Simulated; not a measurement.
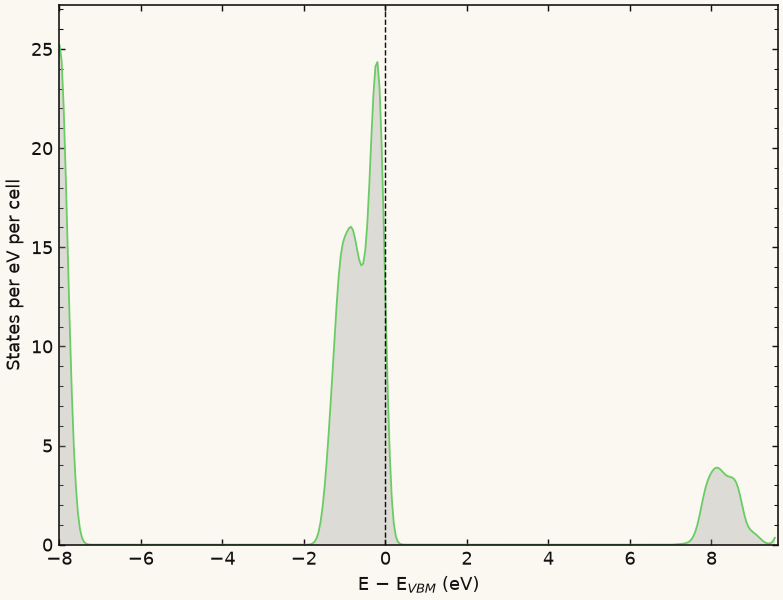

Density of states. Energies are counted from the top of the valence band. The curve is built from the levels of the k mesh with Gaussians 0.3 eV wide, which also blur the band edges.

This input was run:

```
crystal:
  lattice:
    - [6.1640308136, 0.0, 0.0]
    - [0.0, 4.3586837234, 0.0]
    - [0.0, 0.0, 4.3585723426]
  atoms:
    - { symbol: Ba, position: [0.5, 0.5, 0.5] }
    - { symbol: Ba, position: [0.0, 0.0, 0.0] }
    - { symbol: F, position: [0.7500093863, 1.4732e-06, 0.5] }
    - { symbol: F, position: [0.2499906137, 0.9999985268, 0.5] }
    - { symbol: F, position: [0.2500093863, 0.4999985268, 0.0] }
    - { symbol: F, position: [0.7499906137, 0.5000014732, 0.0] }
kpoints:
  mp_grid: { grid: [6, 6, 6] }
  band_path:
    path:
      - [0.0, 0.0, 0.0]
      - [0.0, 0.5000127788, -0.4999872247]
      - [0.2499999983, 0.6250127792, -0.3749872243]
      - [0.7499999948, 0.3750095841, -0.3749904185]
      - [0.4999999965, 0.5000063902, 6.3884e-06]
      - [0.4999999965, 0.5000127788, -0.4999872247]
    npoints: 1
hamiltonian:
  xc: r2scan
  dispersion: rvv10
scf:
  occupations: { method: fermi_dirac, width: 0.03 }
  n_extra_bands: 5
output:
  forces: true
  stress: true
  eigenvalues: true
  write_density: true
  write_potential: true
  elf: true
  volumetric_format: npy
```

Run as:
```bash
dft run input.yaml --threads 2 --pin off --max-ram 2211MiB --backend cpu --events-out ev --progress --plain --runs-dir out
```

> Is there a gap at the Fermi level, and how wide?

There is a gap; over the k points computed it is 7.30 eV (indirect; the smallest direct gap is 7.41 eV).

> Where is the tallest peak of the filled states in the window?

Within the window shown, the tallest peak of the filled states lies 0.2 eV under the valence-band top, at about 24 states per eV and cell.

> How wide is the upper valence band?

The upper group of valence states starts about 1.5 eV under the valence-band top, with a gap beneath it; it holds about 24 electrons a cell.

Run time: the r2SCAN+rVV10 single point behind this (6 atoms in its input) took 27 s of wall time on 2 threads of Arm Neoverse V2. The host was shared with other jobs. The program was a development build.
